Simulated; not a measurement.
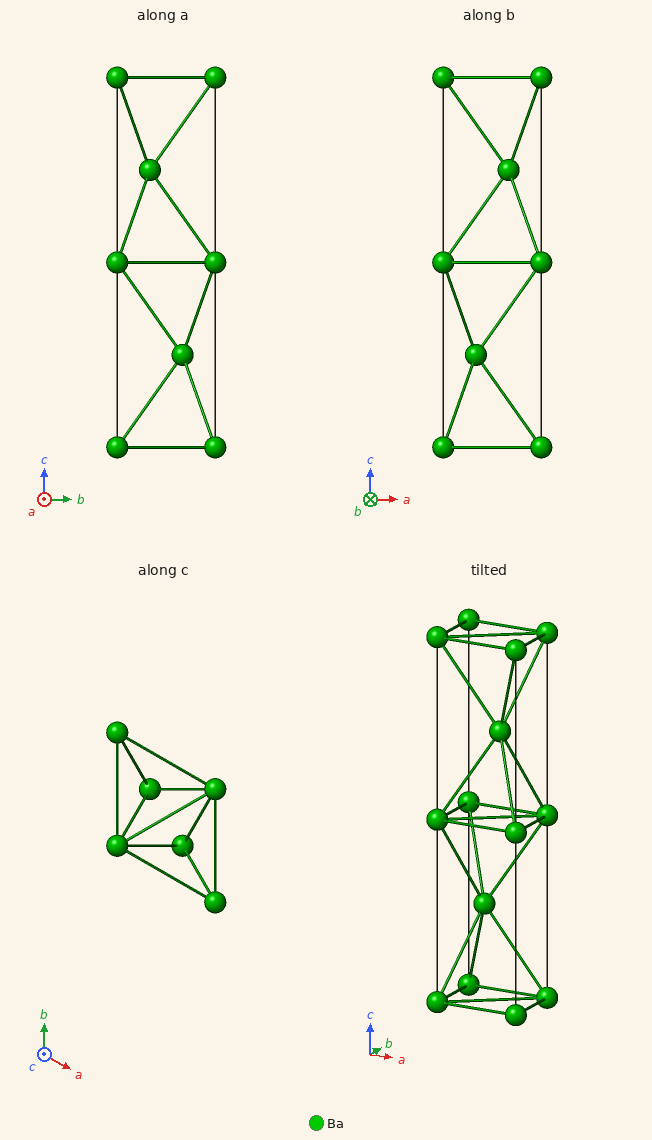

Structure drawing (ball-and-stick), viewed along the a axis, along the b axis, along the c axis and slightly off an axis. Atoms at the boundary of the conventional unit cell (the box) are drawn once for each face, edge or corner they touch.

Lattice parameters: a = 4.389 Å, b = 4.389 Å, c = 14.342 Å, α = 90.00°, β = 90.00°, γ = 120.00°.

### Transcribe the picture into a table of Wyckoff sites.

Space group P6_3/mmc (No. 194).
| atom | site | x | y | z |
| --- | --- | --- | --- | --- |
| Ba | 2a | 0.0000 | 0.0000 | 0.0000 |
| Ba | 2c | 0.3333 | 0.6667 | 0.2500 |

Provenance: a structure type filled with this element by a generator (whether the element takes this form wasn't checked). Earlier steps of the study may have refined or changed the cell and positions. It was the input of a calculation with the program.

The revPBE equation of state behind this (4 atoms in its input) took 3.2 s on 2 threads (processor not recorded). The program was a development build.
